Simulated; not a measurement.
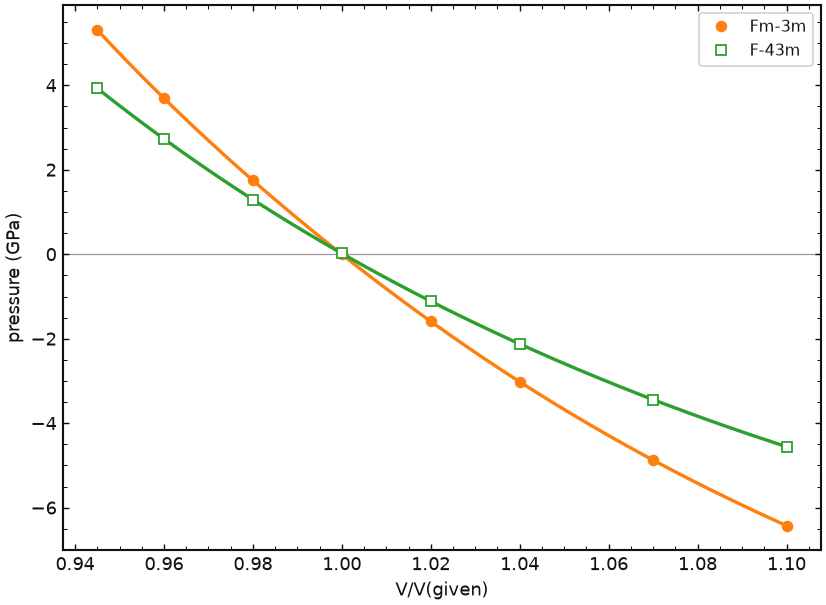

The picture above shows the pressure against V/V(given), with one curve for each structure, for NiBi.

Calculation: plane-wave density functional theory, PAW datasets, Gaussian smearing 0.05 eV: equation of state, the given cell scaled in volume with shape and atoms relaxed at each volume (as far as symmetry leaves them free); third-order Birch-Murnaghan fit. Level: PBE, collinear spin, no spin-orbit coupling.

- PAW set: soft_2
- wave cutoff: 420 eV
- k mesh: 12×12×12
- symmetry use: detected

V(given) differs: Fm-3m 20.39 Å³/atom, F-43m 25.84 Å³/atom.

Order the curves by fitted bulk modulus, smallest first.

Answer. F-43m 59.9, Fm-3m 83.3 GPa.

For Fm-3m: what does the pressure do across the range?

Answer. It falls from 5.3 GPa at V/V(given) 0.945 to −6.4 GPa at 1.100, and changes sign near 1.000.

For F-43m: how does the pressure vary with V/V(given)?

Answer. It falls from 3.929 GPa at V/V(given) 0.945 to −4.554 GPa at 1.100, and changes sign near 1.000.

Keep in mind: in some of the runs the starting moments died away.

Run times: 16 of the runs behind this (inputs of 2 atoms) took 4.5 to 49 s of wall time each (median 12 s), on 2 threads of Arm Neoverse V2. Launch command: `dft run input.yaml --threads 2 --pin off --max-ram 2662MiB --backend cpu --events-out ev --progress --plain --runs-dir out`. The hosts were shared with other jobs. The program was a development build.
